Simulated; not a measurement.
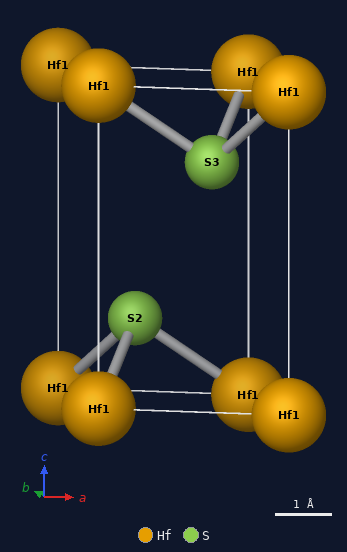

This is a crystal of HfS$_{2}$ (built on the 1T (CdI2) bulk type). A ball-and-stick model of the cell of the calculation, seen slightly off an axis.

The calculation used DFT, r2SCAN with spin-orbit coupling, plane waves, PAW. Set-up: plane-wave cutoff 500 eV; k-point mesh 12 × 12 × 4; occupations fermi dirac; smearing width 0.02 eV; spin-orbit.

Change: The cell is strained by +1.0 % along c and −2.0 % across it (volume −3.0 %) and the S atoms are displaced by 0.02 Å relative to the cell: S2 0.02 Å along +c. No relaxation follows.

**What does the calculation give for the changed structure?**

Some distances before and after: Hf–S 2.542 → 2.526 Å. The space group stays P-3m1 (No. 164). It costs 14.3 meV per atom. Pressure: 0.8 GPa before, 3.4 GPa after. The principal stresses (compression positive) are 0.8 GPa along c and 4.6 GPa across it. The largest forces, 0.055 eV/Å, act on S2 and S3; on S3 it points along +c. The band gap goes from 1.34 to 1.13 eV.

The changed structure in the same view:

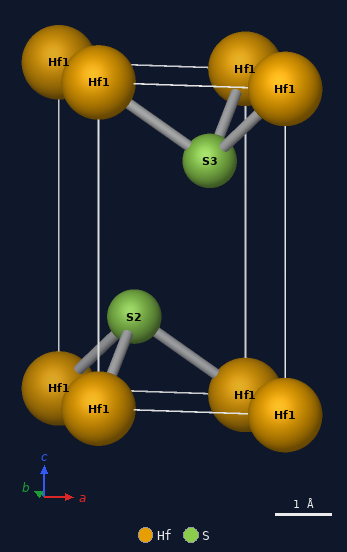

Limits of the set-up: without a dispersion correction the spacing of layers or molecules that only dispersion holds together is unreliable.

Time and hardware: of two timed runs behind this (inputs of 3 atoms), the shorter took 6 s of wall time and the longer 19 s, on one NVIDIA H100 GPU, with 2 threads of AMD EPYC 7R13 (Zen 3). The hosts were shared with other jobs. The program was a development build.
